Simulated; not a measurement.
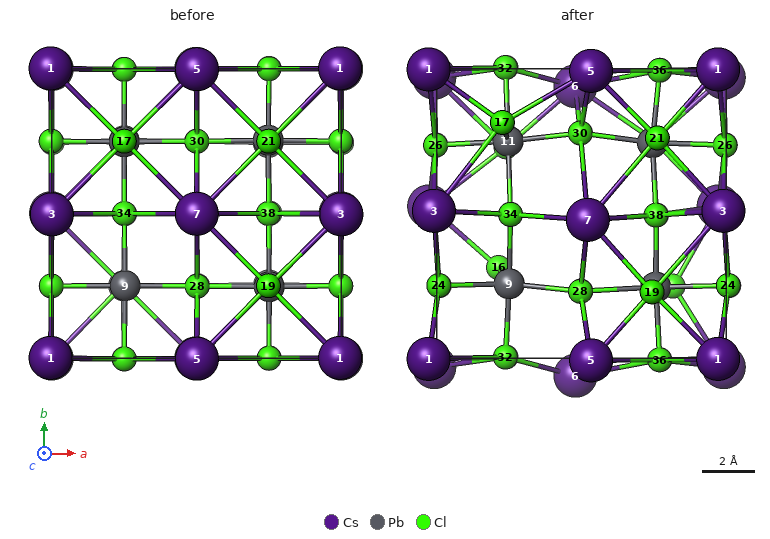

The structure of a defect cell of composition Cs₇Pb₈Cl₂₃ before (left) and after (right) a relaxation, at one scale.

The picture is a ball-and-stick view of the cell of the calculation, seen along the c axis.

The calculation used DFT, PBEsol, PAW, plane waves.

Input
```yaml
crystal:
  lattice:
    - [11.234338, 0.000000, 0.000000]
    - [0.000000, 11.234338, 0.000000]
    - [0.000000, 0.000000, 11.234338]
  atoms:
    - { symbol: Cs, position: [0.996564, 0.001511, 0.998257] }
    - { symbol: Cs, position: [0.000354, 0.999304, 0.499589] }
    - { symbol: Cs, position: [0.001027, 0.497352, 0.999586] }
    - { symbol: Cs, position: [0.998344, 0.501012, 0.504279] }
    - { symbol: Cs, position: [0.502241, 0.998559, 0.000784] }
    - { symbol: Cs, position: [0.499561, 0.999931, 0.500248] }
    - { symbol: Cs, position: [0.501528, 0.499338, 0.999297] }
    - { symbol: Pb, position: [0.248691, 0.250516, 0.247908] }
    - { symbol: Pb, position: [0.254048, 0.251198, 0.752461] }
    - { symbol: Pb, position: [0.251206, 0.751672, 0.252010] }
    - { symbol: Pb, position: [0.250547, 0.747744, 0.749092] }
    - { symbol: Pb, position: [0.749767, 0.253788, 0.249619] }
    - { symbol: Pb, position: [0.751981, 0.247376, 0.749446] }
    - { symbol: Pb, position: [0.748135, 0.745197, 0.250851] }
    - { symbol: Pb, position: [0.748282, 0.753537, 0.749152] }
    - { symbol: Cl, position: [0.246717, 0.252606, 0.497494] }
    - { symbol: Cl, position: [0.251158, 0.749862, 0.000605] }
    - { symbol: Cl, position: [0.249463, 0.751342, 0.501171] }
    - { symbol: Cl, position: [0.749199, 0.250660, 0.997594] }
    - { symbol: Cl, position: [0.749678, 0.247374, 0.497530] }
    - { symbol: Cl, position: [0.749985, 0.749874, 0.998491] }
    - { symbol: Cl, position: [0.751327, 0.749766, 0.497927] }
    - { symbol: Cl, position: [0.998829, 0.249895, 0.247936] }
    - { symbol: Cl, position: [0.999018, 0.250077, 0.750148] }
    - { symbol: Cl, position: [0.002017, 0.745072, 0.248627] }
    - { symbol: Cl, position: [0.998392, 0.750188, 0.751427] }
    - { symbol: Cl, position: [0.504308, 0.250829, 0.252432] }
    - { symbol: Cl, position: [0.502704, 0.249191, 0.749505] }
    - { symbol: Cl, position: [0.500899, 0.750333, 0.250150] }
    - { symbol: Cl, position: [0.502008, 0.749809, 0.748482] }
    - { symbol: Cl, position: [0.250100, 0.998352, 0.250847] }
    - { symbol: Cl, position: [0.251193, 0.997874, 0.751264] }
    - { symbol: Cl, position: [0.252508, 0.499231, 0.248577] }
    - { symbol: Cl, position: [0.251160, 0.500275, 0.750482] }
    - { symbol: Cl, position: [0.751615, 0.001481, 0.248127] }
    - { symbol: Cl, position: [0.751059, 0.000193, 0.750756] }
    - { symbol: Cl, position: [0.754156, 0.501005, 0.251915] }
    - { symbol: Cl, position: [0.749082, 0.500213, 0.750654] }
  symmetry: { detect: false }
kpoints:
  mp_grid: { grid: [1, 1, 1], shift: [0.25, 0.25, 0.25] }
hamiltonian:
  xc: pbesol
scf:
  occupations: { method: fermi_dirac, width: 0.01 }
relax:
  f_tol: 0.03
  max_steps: 80
  escape_saddle: false
  adjacent_minimum: "off"
output:
  forces: true
  eigenvalues: true
  populations: true
```

Run as
```bash
dft run in.yaml --threads 7 --pin off --max-ram 13300MiB --runs-dir r --events-out ev --progress --plain
```

Q: Summarise the run.

A: The largest moves, 0.78 Å, are those of Cl16 and Cl17. Cl16 goes along [−1 2 0]. By element the largest moves are Cl 0.78 Å, Cs 0.71 Å, Pb 0.23 Å. The lattice vectors keep their values. Some distances before and after: Cs6–Cl20 3.953 → 5.143 Å, Cs6–Cl16 4.016 → 5.153 Å, Cs7–Cl17 3.979 → 5.025 Å, Cs4–Cl34 3.965 → 4.756 Å. Near contacts open: Cs6–Cl20 (3.95 → 5.14 Å). Bond angles that change, for instance: Pb9–Cl34–Pb11 179.5° → 148.0°, Pb10–Cl17–Pb11 179.9° → 149.2°, Pb8–Cl33–Pb10 178.7° → 148.7°. Over 13 accepted moves (14 points after the start) the energy falls by 1.199 eV per cell of the calculation. Largest force component: 0.8 eV/Å at the start, 0.007 eV/Å at the end. 1 step only repeated the SCF at the same geometry.

Time and hardware: the run behind this (38 atoms in its input, 3 SCF iterations) took 2.3 min of wall time on 7 threads of Arm Neoverse V2. The host was shared, and the program was a development build.
